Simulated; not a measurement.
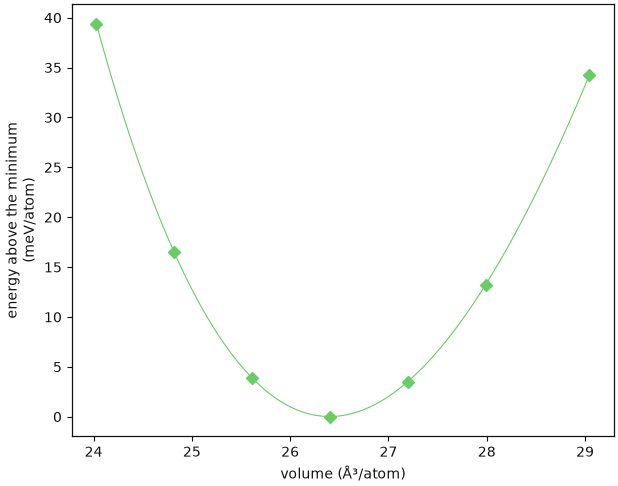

The picture above shows the energy above the minimum against volume.

Calculation: third-order Birch-Murnaghan fit to density functional energies at scaled volumes of the given relaxed cell, shape and atoms relaxed at each volume (as far as symmetry leaves them free); energies count from the fitted minimum; plane waves with PAW datasets, Γ-centred k mesh. Level: PBE, no spin polarisation.

### For which of these solids was it computed?
A. BN, F-43m (No. 216)
B. CdSe, P6_222 (No. 180)
C. PbSe, P6_3mc (No. 186)

B, CdSe: energy above the minimum from 0.0 meV/atom to 39.4 meV/atom, V0 26.4 Å³/atom, B0 49.6 GPa. The others give: BN, energy above the minimum from 0.1 meV/atom to 121.1 meV/atom, V0 5.953 Å³/atom, B0 371 GPa; PbSe, energy above the minimum from −0.1 meV/atom to 45.1 meV/atom, V0 31.27 Å³/atom, B0 22.4 GPa.

For CdSe, limits of the calculation: a crossing between the sampled k points may be missed; no spin polarisation, a magnetic state may lie lower.

For PbSe, limits of the calculation: a crossing between the sampled k points may be missed; coarse k mesh; narrow smearing for a metal.

Cost: 23 of the runs behind this (inputs of 2 to 6 atoms) needed 1.6 s to 3.4 min of wall time each (median 45 s), on one thread of Arm Neoverse N1 or Arm Neoverse V1. The hosts were shared, and the program was a development build.
